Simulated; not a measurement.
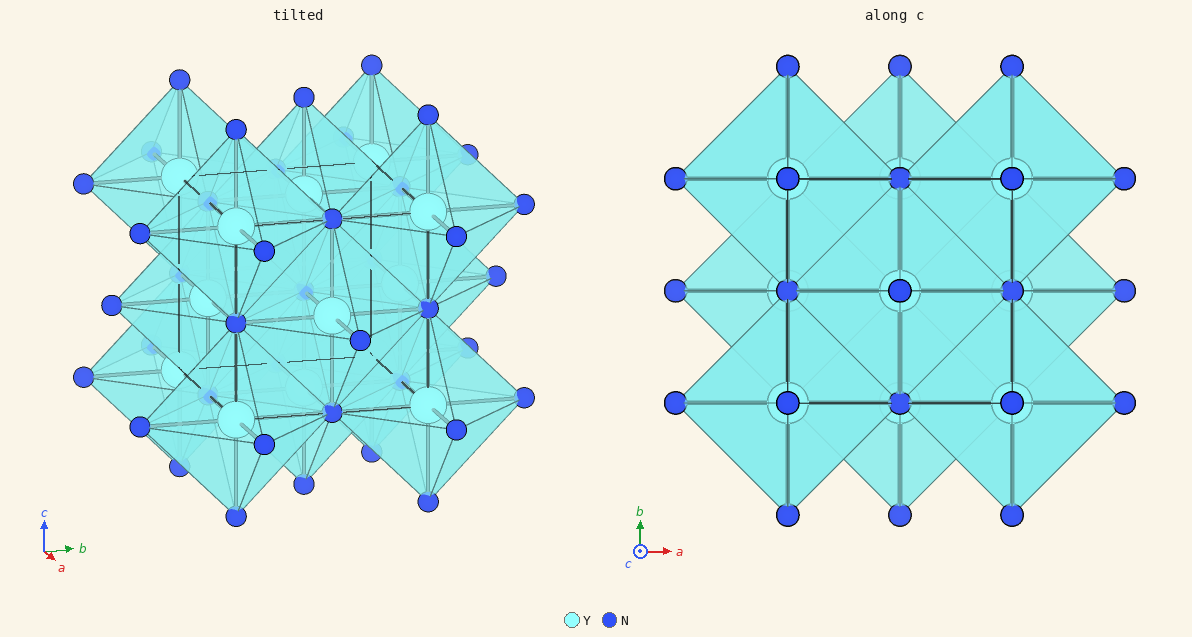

Shown here is a polyhedral view of the crystal, taken slightly off an axis and along the c axis. The edges of the conventional unit cell are marked. A few atoms beyond the faces are included.

YN, rock salt (NaCl type), space group Fm-3m (No. 225), a = 4.896 Å, b = 4.896 Å, c = 4.896 Å, α = 90.00°, β = 90.00°, γ = 90.00°. It derives from a structure type filled with these elements by a generator (whether the compound takes this form wasn't checked). Earlier steps of the study may have refined or changed the cell and positions. A calculation with the program used it as input.

This one geometry was computed with an electronic-structure code (DFT, plane waves, PAW) at four levels of theory: HSE06, PBE, PBEsol and r2SCAN. It was relaxed beforehand with r2SCAN.

Which level gives the highest pressure at this volume, and what does that say about its equilibrium volume?

Highest: PBE (1.0 GPa), which points to the largest equilibrium volume. Lowest, with the smallest volume: PBEsol (-3.8 GPa). Levels within 0.5 GPa of each other can't be told apart.

How does the band gap change with the level of theory?

PBEsol: a gap of 0.10 eV, indirect; PBE: a gap of 0.20 eV, indirect; r2SCAN: a gap of 0.58 eV, indirect; HSE06: a gap of 1.09 eV, indirect.

Collect the results in a table.

| level | cutoff (eV) | k-mesh of the run's cell | gap (eV) | pressure (GPa) |
| --- | --- | --- | --- | --- |
| HSE06 | 420 | 6×6×6 | 1.09 | -1.4 |
| PBE | 420 | 10×10×10 | 0.20 | 1.0 |
| PBEsol | 420 | 6×6×6 | 0.10 | -3.8 |
| r2SCAN | 500 | 10×10×10 | 0.58 | 0.0 |

Gaps are taken on the k-mesh, the band path or extra points of each run.

Wall times with 2 atoms in the input: PBEsol single point, 0.54 s on 4 threads; PBE single point, 1.1 s on 2 threads; r2SCAN single point, 2.4 s on 2 threads; HSE06 single point, 34 s on 2 threads. They ran on Arm Neoverse V1 (where recorded). Launch command of the longest: `dft run input.yaml --threads 2 --pin off --max-ram 2211MiB --backend cpu --events-out ev --progress --plain --runs-dir out`. Each time covers all that its run computed. Some hosts were shared, so the times are rough. The program was a development build.
